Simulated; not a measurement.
```
Th Sb
1.0
     5.54147    0.00000    0.00000
     0.00000    5.54147    0.00000
     0.00000    0.00000    3.87997
Th Sb
2 2
Direct
  0.50000 0.00000 0.49987
  0.00000 0.50000 0.50013
  0.00000 0.00000 0.00000
  0.50000 0.50000 0.00000
```

Space group P4/mmm (the symbol depends on the tolerance); started from the PbO prototype, which need not be the ambient phase; computed pressure about −3 GPa in this cell.

The calculation used DFT PBE, spin-orbit coupling, plane waves, PAW.

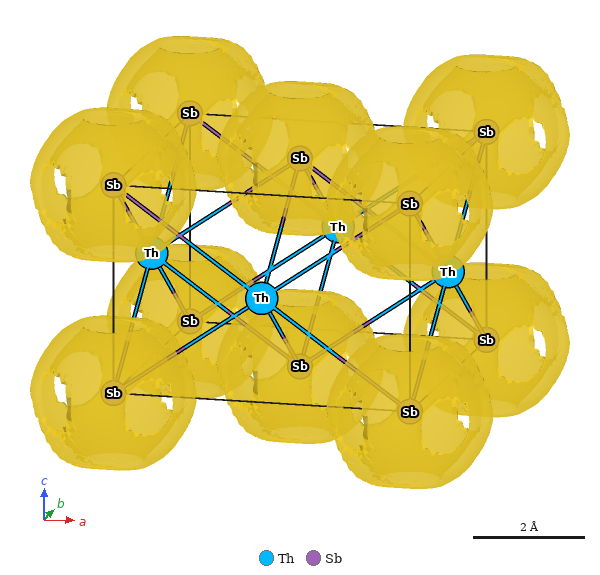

ThSb. Isosurface of the ELF at 0.55 (yellow), seen slightly off an axis. Core shells and regions of very low density are left out. Sticks mark near contacts.

Core electrons are frozen (PAW), and the valence fields are smoothed inside the atomic spheres.

What do the ELF domains correspond to?

Answer. The surface consists of two regions wrapped around Sb (the valence shell of each), counted in one cell of 4 atoms. Any copies at cell faces, edges or corners count once. Along the contacts the grid gives the following. Th–Sb (3.38 Å): the ELF peaks at about 0.60 in the valence shell of Sb, 1.4 Å from its nucleus, and drops to about 0.20 between the two atoms.

The PBE single point with spin-orbit coupling behind this (4 atoms in its input) needed 75 s (wall time) on 2 threads of Arm Neoverse V1, with a peak memory of 1.1 GiB. The command was `dft run input.yaml --threads 2 --pin off --max-ram 3072MiB --backend cpu --events-out ev --progress --plain --runs-dir out`. The host was shared, and the program was a development build.
